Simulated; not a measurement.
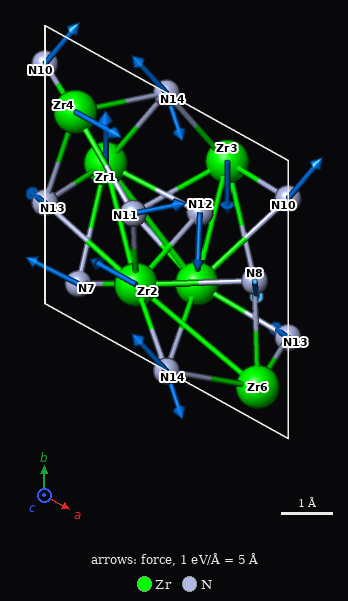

Starting geometry of solid Zr₃N₄ (a generated structure, set up in I-42d) with the computed forces as blue arrows. Style: ball-and-stick. Shown: the cell of the calculation, along the c axis.

All numbers below come from an electronic-structure code, DFT, PBE, plane-wave PAW, default files, scalar-relativistic, frozen cores. (plane-wave cutoff 420 eV; k-point mesh 6 × 6 × 6; occupations fermi dirac; smearing width 0.02 eV; no spin polarisation; potentials kind: paw, frozen_core: stored; atoms relaxed in a fixed cell; force threshold 0.02 eV/Å; at most 60 steps)

Q: What follows when this structure is relaxed?

A: It isn't relaxed: the largest force vector, on Zr atoms, is 0.26 eV/Å. The final displacements follow the starting forces only in part (cosine between the two patterns 0.75). Over 4 accepted moves (5 points after the start) the energy falls by 41.5 meV per cell of the calculation. The largest force component goes from 0.26 to 0.0091 eV/Å. 1 step only repeated the SCF at the same geometry. The largest moves, 0.041 Å, are those of N atoms. By element the largest moves are N 0.041 Å, Zr 0.031 Å. The lattice vectors keep their values. Among the contacts that change: N–Zr 2.462 → 2.510 Å, N–Zr 2.292 → 2.257 Å, N–Zr 2.496 → 2.530 Å, Zr–Zr 3.159 → 3.184 Å. The space group stays I-42d (No. 122).

Run time: the run behind this (14 atoms in its input) took 16 s on 4 threads of Intel Xeon 6975P-C (Granite Rapids), with a peak memory of 0.8 GiB. Launch command: `dft run input.yaml --threads 4 --pin off --max-ram 8192MiB --backend cpu --events-out ev --progress --plain --runs-dir out`. The host was shared, and the program was a development build.
